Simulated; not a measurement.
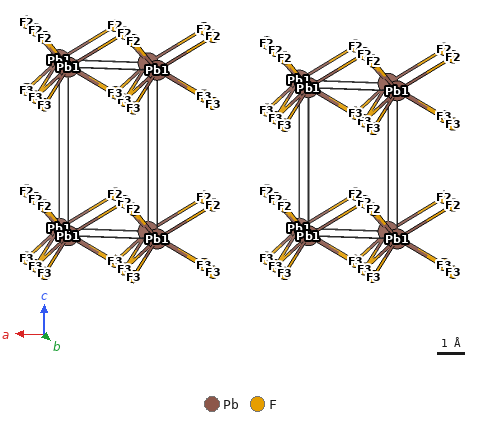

Two geometries of a crystal of PbF₂ (built on the MoS2-187 type type), drawn at one scale. One is the start of a relaxation, the other its converged end. Style: ball-and-stick. Shown: the cell of the calculation, from a free direction.

Computed with DFT, r2SCAN+rVV10, plane waves, PAW. Set-up: plane-wave cutoff 500 eV; k-point mesh 12 × 12 × 4; occupations fermi dirac; smearing width 0.03 eV; no spin polarisation; cell and atoms relaxed; force threshold 0.01 eV/Å; at most 120 steps.

Which geometry has the lower energy?

Answer. The right one is the relaxed one. The largest moves relative to the cell, 0.15 Å, are those of F2 and F3. F2 goes along +c. Pb stays in place. Cell: a = b 3.676 → 3.673 Å (−0.1 %), c 6.368 → 5.593 Å (−12.2 %). Volume −12.3 %. The space group stays P-6m2 (No. 187). The energy falls by 18.9 meV per cell of the calculation in 5 accepted moves (7 points after the start). The largest force component goes from 0.012 to 0.0008 eV/Å. The pressure goes from −0.08 to 0.02 GPa. The line search rejected the trial step at point 4 of the run, counted from 0. At 1 point the geometry stayed and the basis and grid were re-selected for the new cell (energy shift of 4.2 meV per cell of the calculation at most each time). The run took 80 s on 2 threads of Intel(R) Xeon(R) Platinum 8375C CPU @ 2.90GHz (Ice Lake) (shared host), peak memory 0.7 GiB.
